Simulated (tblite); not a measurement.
**C$_{2}$H$_{4}$O$_{2}$ (charge −1): geometry relaxation (part 2 of 2)**

C$_{2}$H$_{4}$O$_{2}$, charge −1, multiplicity 2; GFN2-xTB geometry optimisation, gas phase (tblite 0.8.0). 

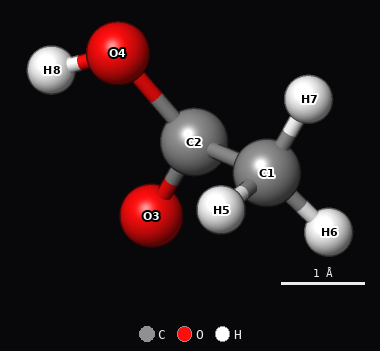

Fig. 1: The geometry at step 43 of the log (ball-and-stick view, seen at a tilt; atoms are numbered from 1 in the order of the input).

**Trajectory as extended XYZ, continued**
```
8
Properties=species:S:1:pos:R:3:forces:R:3 step=31 energy=-396.40395
C    -0.9006   -0.1949   -0.2705   -0.0040   0.0050   0.0040
C     0.4609    0.4805   -0.1535   -0.0070   0.0010  -0.0020
O     0.6255    1.5613    0.5393   -0.0010  -0.0010   0.0070
O     1.4885   -0.5741    0.0557   -0.0100  -0.0060  -0.0040
H    -1.2142   -0.7249    0.6494    0.0060  -0.0010  -0.0060
H    -1.6523    0.5644   -0.4898    0.0010   0.0030  -0.0080
H    -0.8884   -0.9282   -1.0821    0.0120  -0.0020   0.0140
H     2.1112   -0.1492    0.6545    0.0030   0.0000  -0.0040
8
Properties=species:S:1:pos:R:3:forces:R:3 step=32 energy=-396.40397
C    -0.9004   -0.1949   -0.2703   -0.0050   0.0050   0.0020
C     0.4606    0.4810   -0.1538   -0.0040   0.0020   0.0000
O     0.6256    1.5612    0.5398   -0.0020  -0.0010   0.0060
O     1.4880   -0.5738    0.0543   -0.0030  -0.0050  -0.0020
H    -1.2138   -0.7245    0.6498    0.0050  -0.0010  -0.0040
H    -1.6518    0.5643   -0.4900   -0.0050   0.0030  -0.0100
H    -0.8872   -0.9287   -1.0814    0.0090  -0.0020   0.0120
H     2.1097   -0.1497    0.6547    0.0050  -0.0020  -0.0050
8
Properties=species:S:1:pos:R:3:forces:R:3 step=33 energy=-396.40400
C    -0.9004   -0.1947   -0.2701   -0.0040   0.0040   0.0000
C     0.4602    0.4813   -0.1538    0.0000   0.0030   0.0040
O     0.6256    1.5612    0.5404   -0.0010  -0.0010   0.0050
O     1.4870   -0.5741    0.0539    0.0040  -0.0020   0.0010
H    -1.2135   -0.7244    0.6499    0.0020   0.0020  -0.0010
H    -1.6515    0.5645   -0.4906   -0.0110   0.0010  -0.0100
H    -0.8858   -0.9290   -1.0805    0.0040  -0.0030   0.0070
H     2.1090   -0.1498    0.6539    0.0060  -0.0050  -0.0050
8
Properties=species:S:1:pos:R:3:forces:R:3 step=34 energy=-396.40402
C    -0.9006   -0.1944   -0.2701   -0.0020   0.0020  -0.0020
C     0.4599    0.4814   -0.1534    0.0020   0.0040   0.0060
O     0.6254    1.5612    0.5409    0.0000  -0.0010   0.0050
O     1.4860   -0.5747    0.0547    0.0060   0.0020   0.0010
H    -1.2134   -0.7247    0.6496   -0.0020   0.0060   0.0020
H    -1.6514    0.5649   -0.4913   -0.0120  -0.0040  -0.0080
H    -0.8848   -0.9291   -1.0799    0.0010  -0.0020   0.0020
H     2.1096   -0.1496    0.6525    0.0050  -0.0060  -0.0050
8
Properties=species:S:1:pos:R:3:forces:R:3 step=35 energy=-396.40404
C    -0.9008   -0.1942   -0.2700    0.0000   0.0000  -0.0020
C     0.4597    0.4814   -0.1530    0.0030   0.0030   0.0060
O     0.6253    1.5613    0.5412    0.0020  -0.0010   0.0050
O     1.4855   -0.5752    0.0555    0.0060   0.0040   0.0010
H    -1.2135   -0.7249    0.6494   -0.0040   0.0090   0.0040
H    -1.6516    0.5651   -0.4918   -0.0100  -0.0080  -0.0060
H    -0.8844   -0.9292   -1.0796    0.0000  -0.0020  -0.0020
H     2.1105   -0.1494    0.6513    0.0040  -0.0060  -0.0050
8
Properties=species:S:1:pos:R:3:forces:R:3 step=36 energy=-396.40405
C    -0.9010   -0.1939   -0.2701    0.0020  -0.0010  -0.0020
C     0.4596    0.4816   -0.1525    0.0020   0.0020   0.0060
O     0.6252    1.5613    0.5417    0.0020  -0.0010   0.0050
O     1.4850   -0.5756    0.0562    0.0030   0.0060  -0.0010
H    -1.2136   -0.7248    0.6492   -0.0070   0.0120   0.0050
H    -1.6521    0.5651   -0.4926   -0.0060  -0.0110  -0.0030
H    -0.8839   -0.9294   -1.0791    0.0000  -0.0010  -0.0040
H     2.1114   -0.1494    0.6502    0.0040  -0.0050  -0.0040
8
Properties=species:S:1:pos:R:3:forces:R:3 step=37 energy=-396.40408
C    -0.9013   -0.1934   -0.2701    0.0040  -0.0030  -0.0020
C     0.4594    0.4822   -0.1518    0.0000   0.0000   0.0040
O     0.6252    1.5614    0.5431    0.0020  -0.0010   0.0050
O     1.4845   -0.5759    0.0562   -0.0010   0.0060  -0.0050
H    -1.2138   -0.7241    0.6493   -0.0100   0.0150   0.0060
H    -1.6531    0.5646   -0.4943    0.0010  -0.0140   0.0000
H    -0.8828   -0.9299   -1.0781   -0.0010   0.0000  -0.0070
H     2.1124   -0.1499    0.6487    0.0040  -0.0020  -0.0020
8
Properties=species:S:1:pos:R:3:forces:R:3 step=38 energy=-396.40413
C    -0.9015   -0.1927   -0.2701    0.0060  -0.0050  -0.0010
C     0.4592    0.4835   -0.1511   -0.0020  -0.0030   0.0020
O     0.6256    1.5613    0.5456    0.0010  -0.0010   0.0050
O     1.4840   -0.5756    0.0547   -0.0070   0.0040  -0.0090
H    -1.2139   -0.7221    0.6500   -0.0140   0.0160   0.0070
H    -1.6549    0.5632   -0.4971    0.0100  -0.0140   0.0030
H    -0.8806   -0.9311   -1.0763   -0.0010   0.0010  -0.0090
H     2.1128   -0.1516    0.6473    0.0060   0.0030   0.0020
8
Properties=species:S:1:pos:R:3:forces:R:3 step=39 energy=-396.40419
C    -0.9014   -0.1920   -0.2701    0.0060  -0.0060   0.0010
C     0.4589    0.4854   -0.1508   -0.0040  -0.0050  -0.0010
O     0.6262    1.5610    0.5489   -0.0030  -0.0010   0.0050
O     1.4837   -0.5746    0.0512   -0.0080   0.0010  -0.0120
H    -1.2141   -0.7190    0.6513   -0.0150   0.0130   0.0070
H    -1.6568    0.5610   -0.5003    0.0170  -0.0090   0.0040
H    -0.8778   -0.9327   -1.0740   -0.0010   0.0010  -0.0070
H     2.1121   -0.1541    0.6468    0.0080   0.0070   0.0040
8
Properties=species:S:1:pos:R:3:forces:R:3 step=40 energy=-396.40422
C    -0.9012   -0.1918   -0.2699    0.0030  -0.0050   0.0020
C     0.4587    0.4868   -0.1508   -0.0030  -0.0050  -0.0010
O     0.6267    1.5607    0.5514   -0.0070  -0.0020   0.0050
O     1.4837   -0.5735    0.0476   -0.0040  -0.0020  -0.0110
H    -1.2144   -0.7162    0.6527   -0.0120   0.0070   0.0050
H    -1.6578    0.5591   -0.5025    0.0170  -0.0010   0.0000
H    -0.8756   -0.9340   -1.0724   -0.0010   0.0000  -0.0030
H     2.1106   -0.1563    0.6470    0.0080   0.0080   0.0020
8
Properties=species:S:1:pos:R:3:forces:R:3 step=41 energy=-396.40425
C    -0.9009   -0.1919   -0.2698    0.0000  -0.0040   0.0030
C     0.4585    0.4874   -0.1509   -0.0020  -0.0030   0.0000
O     0.6268    1.5605    0.5525   -0.0080  -0.0020   0.0040
O     1.4837   -0.5728    0.0458    0.0020  -0.0030  -0.0080
H    -1.2150   -0.7148    0.6535   -0.0090   0.0020   0.0030
H    -1.6579    0.5582   -0.5033    0.0130   0.0060  -0.0030
H    -0.8745   -0.9345   -1.0718   -0.0020  -0.0030   0.0010
H     2.1098   -0.1571    0.6471    0.0070   0.0060   0.0000
8
Properties=species:S:1:pos:R:3:forces:R:3 step=42 energy=-396.40426
C    -0.9008   -0.1920   -0.2696   -0.0020  -0.0020   0.0020
C     0.4583    0.4875   -0.1506    0.0000  -0.0020   0.0010
O     0.6267    1.5603    0.5532   -0.0090  -0.0030   0.0040
O     1.4836   -0.5726    0.0449    0.0080  -0.0020  -0.0050
H    -1.2159   -0.7139    0.6539   -0.0060  -0.0020   0.0010
H    -1.6575    0.5577   -0.5039    0.0080   0.0110  -0.0060
H    -0.8737   -0.9347   -1.0716   -0.0030  -0.0050   0.0050
H     2.1099   -0.1573    0.6466    0.0050   0.0050  -0.0020
8
Properties=species:S:1:pos:R:3:forces:R:3 step=43 energy=-396.40430
C    -0.9007   -0.1923   -0.2693   -0.0040   0.0010   0.0010
C     0.4579    0.4876   -0.1498    0.0030  -0.0010   0.0040
O     0.6262    1.5601    0.5546   -0.0080  -0.0060   0.0030
O     1.4832   -0.5727    0.0446    0.0160   0.0010   0.0000
H    -1.2178   -0.7127    0.6545   -0.0020  -0.0060  -0.0020
H    -1.6568    0.5574   -0.5051    0.0020   0.0160  -0.0090
H    -0.8724   -0.9352   -1.0711   -0.0050  -0.0070   0.0100
H     2.1110   -0.1572    0.6447    0.0000   0.0020  -0.0060
8
Properties=species:S:1:pos:R:3:forces:R:3 step=44 energy=-396.40434
C    -0.9009   -0.1925   -0.2690   -0.0060   0.0040  -0.0010
C     0.4573    0.4875   -0.1482    0.0050  -0.0010   0.0060
O     0.6253    1.5596    0.5570   -0.0050  -0.0100   0.0020
O     1.4827   -0.5731    0.0446    0.0230   0.0070   0.0050
H    -1.2208   -0.7110    0.6551    0.0010  -0.0080  -0.0060
H    -1.6559    0.5572   -0.5076   -0.0030   0.0180  -0.0110
H    -0.8706   -0.9360   -1.0701   -0.0070  -0.0100   0.0150
H     2.1136   -0.1568    0.6412   -0.0080  -0.0010  -0.0100
8
Properties=species:S:1:pos:R:3:forces:R:3 step=45 energy=-396.40440
C    -0.9012   -0.1925   -0.2686   -0.0060   0.0060  -0.0040
C     0.4565    0.4876   -0.1460    0.0070  -0.0010   0.0080
O     0.6239    1.5589    0.5606   -0.0010  -0.0140   0.0010
O     1.4823   -0.5736    0.0445    0.0270   0.0150   0.0090
H    -1.2245   -0.7086    0.6558    0.0030  -0.0080  -0.0100
H    -1.6550    0.5571   -0.5115   -0.0050   0.0170  -0.0090
H    -0.8685   -0.9375   -1.0682   -0.0090  -0.0120   0.0170
H     2.1173   -0.1563    0.6364   -0.0160  -0.0030  -0.0140
8
Properties=species:S:1:pos:R:3:forces:R:3 step=46 energy=-396.40447
C    -0.9017   -0.1923   -0.2682   -0.0030   0.0070  -0.0060
C     0.4556    0.4879   -0.1434    0.0070  -0.0020   0.0090
O     0.6221    1.5575    0.5659    0.0040  -0.0180   0.0000
O     1.4824   -0.5737    0.0433    0.0250   0.0200   0.0100
H    -1.2289   -0.7052    0.6568    0.0020  -0.0040  -0.0120
H    -1.6542    0.5569   -0.5171   -0.0030   0.0110  -0.0040
H    -0.8659   -0.9400   -1.0650   -0.0100  -0.0120   0.0170
H     2.1213   -0.1562    0.6308   -0.0220  -0.0010  -0.0140
8
Properties=species:S:1:pos:R:3:forces:R:3 step=47 energy=-396.40458
C    -0.9023   -0.1919   -0.2677    0.0000   0.0050  -0.0080
C     0.4547    0.4888   -0.1406    0.0060  -0.0040   0.0090
O     0.6198    1.5552    0.5737    0.0110  -0.0200   0.0000
O     1.4835   -0.5727    0.0392    0.0120   0.0210   0.0050
H    -1.2341   -0.6998    0.6585    0.0000   0.0020  -0.0120
H    -1.6530    0.5567   -0.5252    0.0010   0.0020   0.0030
H    -0.8628   -0.9443   -1.0598   -0.0080  -0.0110   0.0120
H     2.1249   -0.1569    0.6248   -0.0210   0.0040  -0.0090
8
Properties=species:S:1:pos:R:3:forces:R:3 step=48 energy=-396.40469
C    -0.9026   -0.1915   -0.2674    0.0020   0.0020  -0.0080
C     0.4541    0.4899   -0.1388    0.0040  -0.0050   0.0070
O     0.6178    1.5522    0.5819    0.0150  -0.0180   0.0000
O     1.4858   -0.5704    0.0323   -0.0040   0.0130  -0.0020
H    -1.2385   -0.6937    0.6606   -0.0030   0.0080  -0.0100
H    -1.6518    0.5561   -0.5332    0.0030  -0.0060   0.0090
H    -0.8603   -0.9494   -1.0537   -0.0050  -0.0070   0.0040
H     2.1261   -0.1583    0.6213   -0.0120   0.0130   0.0000
8
Properties=species:S:1:pos:R:3:forces:R:3 step=49 energy=-396.40476
C    -0.9024   -0.1913   -0.2673    0.0030   0.0000  -0.0060
C     0.4539    0.4910   -0.1387    0.0020  -0.0040   0.0030
O     0.6170    1.5495    0.5875    0.0160  -0.0120   0.0020
O     1.4882   -0.5675    0.0251   -0.0100   0.0040  -0.0040
H    -1.2406   -0.6889    0.6624   -0.0050   0.0090  -0.0060
H    -1.6508    0.5554   -0.5382    0.0010  -0.0080   0.0090
H    -0.8590   -0.9534   -1.0492   -0.0010  -0.0050  -0.0020
H     2.1244   -0.1600    0.6214   -0.0050   0.0160   0.0030
8
Properties=species:S:1:pos:R:3:forces:R:3 step=50 energy=-396.40480
C    -0.9021   -0.1913   -0.2673    0.0010  -0.0010  -0.0030
C     0.4540    0.4916   -0.1392    0.0010  -0.0030   0.0010
O     0.6172    1.5480    0.5901    0.0130  -0.0050   0.0040
O     1.4894   -0.5655    0.0206   -0.0070  -0.0040  -0.0030
H    -1.2412   -0.6862    0.6634   -0.0030   0.0060  -0.0020
H    -1.6503    0.5547   -0.5400   -0.0030  -0.0040   0.0050
H    -0.8584   -0.9554   -1.0471    0.0010  -0.0030  -0.0040
H     2.1222   -0.1610    0.6226   -0.0020   0.0140   0.0020
8
Properties=species:S:1:pos:R:3:forces:R:3 step=51 energy=-396.40481
C    -0.9020   -0.1913   -0.2673   -0.0010   0.0000  -0.0020
C     0.4540    0.4918   -0.1392    0.0000  -0.0020   0.0000
O     0.6175    1.5474    0.5912    0.0100  -0.0020   0.0050
O     1.4896   -0.5649    0.0191   -0.0030  -0.0080  -0.0030
H    -1.2417   -0.6850    0.6637   -0.0020   0.0020  -0.0010
H    -1.6502    0.5542   -0.5406   -0.0040  -0.0010   0.0010
H    -0.8578   -0.9562   -1.0464    0.0000  -0.0020  -0.0020
H     2.1214   -0.1611    0.6226    0.0000   0.0140   0.0020
8
Properties=species:S:1:pos:R:3:forces:R:3 step=52 energy=-396.40483
C    -0.9020   -0.1914   -0.2674   -0.0030   0.0000   0.0000
C     0.4539    0.4919   -0.1389    0.0000  -0.0010  -0.0010
O     0.6179    1.5466    0.5927    0.0070   0.0000   0.0050
O     1.4896   -0.5646    0.0182    0.0010  -0.0100  -0.0020
H    -1.2429   -0.6836    0.6639    0.0000  -0.0020   0.0000
H    -1.6501    0.5538   -0.5415   -0.0050   0.0010  -0.0030
H    -0.8571   -0.9570   -1.0457   -0.0010   0.0000   0.0000
H     2.1213   -0.1606    0.6217    0.0010   0.0110   0.0020
8
Properties=species:S:1:pos:R:3:forces:R:3 step=53 energy=-396.40485
C    -0.9021   -0.1914   -0.2675   -0.0030   0.0010   0.0020
C     0.4537    0.4916   -0.1379   -0.0010   0.0000  -0.0010
O     0.6183    1.5455    0.5947    0.0040   0.0010   0.0030
O     1.4894   -0.5650    0.0183    0.0050  -0.0090   0.0000
H    -1.2447   -0.6822    0.6639    0.0020  -0.0050   0.0020
H    -1.6500    0.5536   -0.5429   -0.0050   0.0020  -0.0080
H    -0.8562   -0.9580   -1.0449   -0.0020   0.0030   0.0020
H     2.1223   -0.1592    0.6194    0.0000   0.0070   0.0000
8
Properties=species:S:1:pos:R:3:forces:R:3 step=54 energy=-396.40487
C    -0.9024   -0.1913   -0.2676   -0.0020   0.0010   0.0030
C     0.4535    0.4912   -0.1369   -0.0010   0.0000  -0.0010
O     0.6186    1.5447    0.5963    0.0010   0.0000   0.0010
O     1.4891   -0.5658    0.0193    0.0060  -0.0040   0.0010
H    -1.2464   -0.6814    0.6636    0.0030  -0.0050   0.0030
H    -1.6499    0.5537   -0.5443   -0.0020   0.0010  -0.0090
H    -0.8557   -0.9586   -1.0443   -0.0020   0.0050   0.0020
H     2.1238   -0.1574    0.6169   -0.0020   0.0020  -0.0010
```

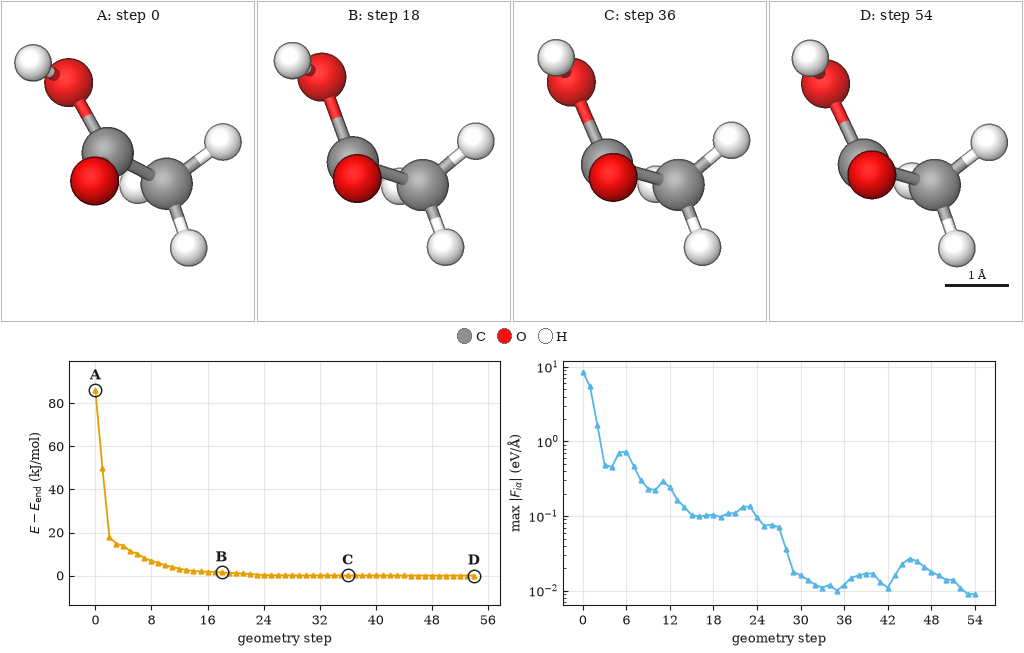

Fig. 2: Frames of the relaxation (ball-and-stick view, seen at a tilt) above the curves, on which the letters mark them (steps are counted from 0).

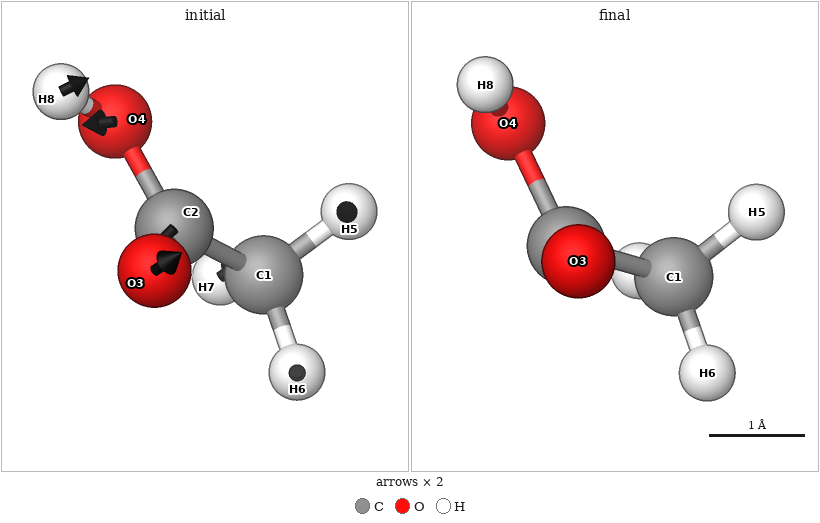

Fig. 3: Before (left) and after (right) the relaxation, at one scale (ball-and-stick view, seen at a tilt). The black arrows give the displacements, magnified 2 times. The atom that moves furthest after the best rigid fit is C2 (0.27 Å). By element the largest moves are C 0.27 Å, O 0.22 Å, H 0.17 Å. Among the contacts that change: C2–O4 1.345 → 1.488 Å, C2–O3 1.200 → 1.294 Å, C1–C2 1.475 → 1.524 Å, C1–H6 1.117 → 1.091 Å. Among the angles that change: C1–C2–O3 128.3° → 121.8°, C2–O4–H8 108.1° → 102.9°, O3–C2–O4 120.1° → 115.5°. Over 54 geometry steps the energy falls by 86.0 kJ/mol. Largest force component: 8.5 eV/Å at the start, 0.009 eV/Å at the end. (Atoms are counted from 1 in the order of the input.)

This output came from the following input.

**Input file**
```
{"job": {"kind": "relax", "xc": "GFN2-xTB", "basis": "xTB"}, "charge": -1, "multiplicity": 2}
C     -0.890500    -0.201700    -0.256100
C      0.407900     0.392500     0.114000
O      0.650000     1.532700     0.397400
O      1.378200    -0.537600     0.173000
H     -1.298000    -0.796000     0.600800
H     -1.622700     0.610000    -0.485500
H     -0.799800    -0.866400    -1.120700
H      2.205700    -0.098400     0.480100
```

The first line tells a small driver script what to run in tblite; the rest is the geometry in Å.

Launch command:
```bash
OMP_NUM_THREADS=1 python <driver script> task.json out
```

**Key numbers**

```csv
quantity,value
outcome,converged
total energy,−396.4049 eV
hardware,"1 CPU thread, shared host"
peak memory,0.36 GiB
```

Run time: the GFN2-xTB geometry optimisation behind this (8 atoms in its input) took 0.23 s of wall time on one thread of Arm Neoverse N1. The machine was shared with other jobs.
